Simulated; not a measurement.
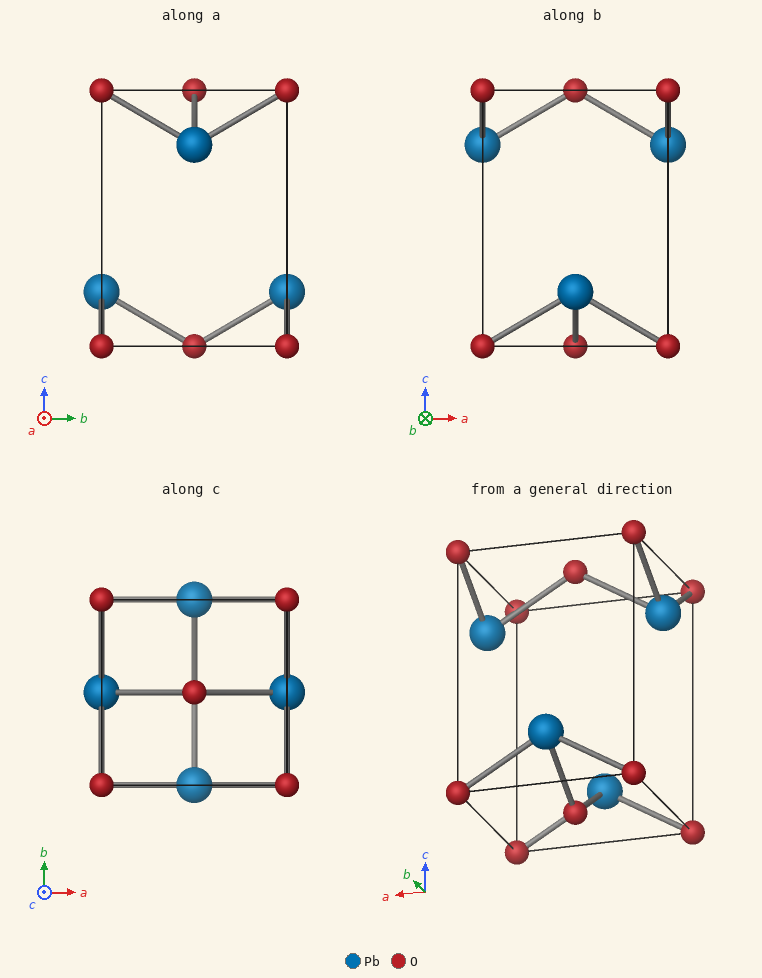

This ball-and-stick model is shown along the a axis, along the b axis, along the c axis and from a general direction. The conventional unit cell is drawn as a box.

**Read off the composition.**

PbO. The cell holds 2 Pb, 2 O, counting shared atoms by their share.

**What are the crystal system and the lattice centring?**

Primitive tetragonal.

**Which space group does it belong to?**

P4/nmm (No. 129), with Pb on 2c and O on 2a.

**What kind of network do the bonds form?**

The contacts within bonding distance build PbO layers parallel to (001).

Its origin is a structure type known for this compound. Earlier steps of the study may have refined or changed the cell and positions. It went into a calculation with the program.

A run of the PBEsol single point behind this (4 atoms in its input) took 4.7 s on 2 threads of Arm Neoverse V1, with a peak memory of 0.38 GiB. The host was shared with other jobs. The program was a development build.
